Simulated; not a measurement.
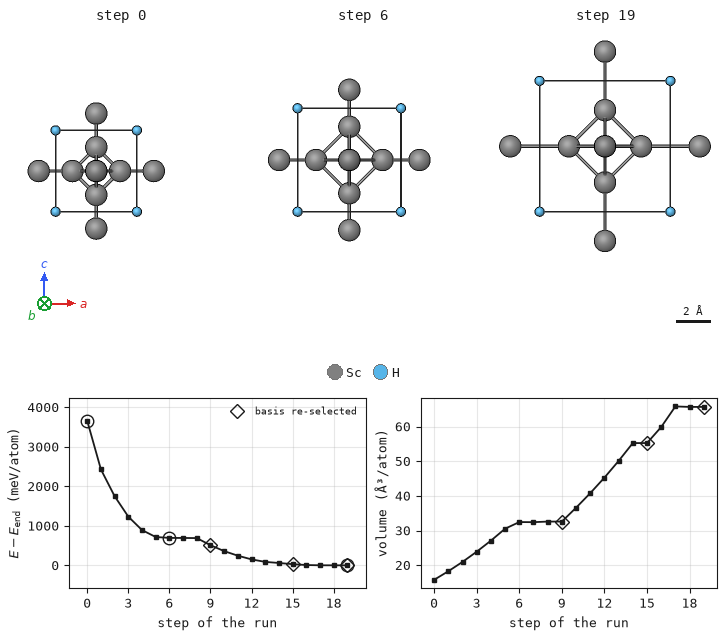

Frames of a relaxation of solid Sc₆H (a generated structure, set up in Pm-3m) (coarse preliminary run), marked on the history of the run. The picture is a ball-and-stick view of the cell of the calculation, seen along the b axis.

Level of theory: DFT PBE, scalar-relativistic, plane waves, PAW. Set-up: plane-wave cutoff 420 eV; k-point mesh 4 × 4 × 4; occupations gaussian; smearing width 0.1 eV; no spin polarisation; cell and atoms relaxed; force threshold 0.04 eV/Å; at most 70 steps.

### Describe the path.

After 16 accepted moves (19 points after the start) the energy has fallen by 3656 meV per atom. The largest force component goes from 12 to 0.036 eV/Å. Pressure: 77.94 GPa at the start and −0.06 GPa at the end. At 3 points the geometry stayed and the basis and grid were re-selected for the new cell (energy shift of 180 meV per atom at most each time). The largest moves relative to the cell, 0.13 Å, are those of Sc atoms. H stays in place. The drawn cell changes as follows: a = b = c 4.799 → 7.717 Å (+60.8 %); the volume changes by +315.9 %. Among the contacts that change: Sc–Sc 1.987 → 3.455 Å, Sc–Sc 2.812 → 4.262 Å, Sc–Sc 1.988 → 3.014 Å. The space group stays Pm-3m (No. 221). Cost: 89 s on 1 thread of Intel(R) Xeon(R) 6975P-C (Granite Rapids) (shared host), peak memory 0.68 GiB. Energy changes below include the shifts from bases selected anew. From step 0 to 6: Sc atoms move most (0.17 Å), volume +105.5 %, energy −2961 meV per atom. From step 6 to 19: Sc atoms move most (0.35 Å), volume +102.4 %, energy −694 meV per atom.
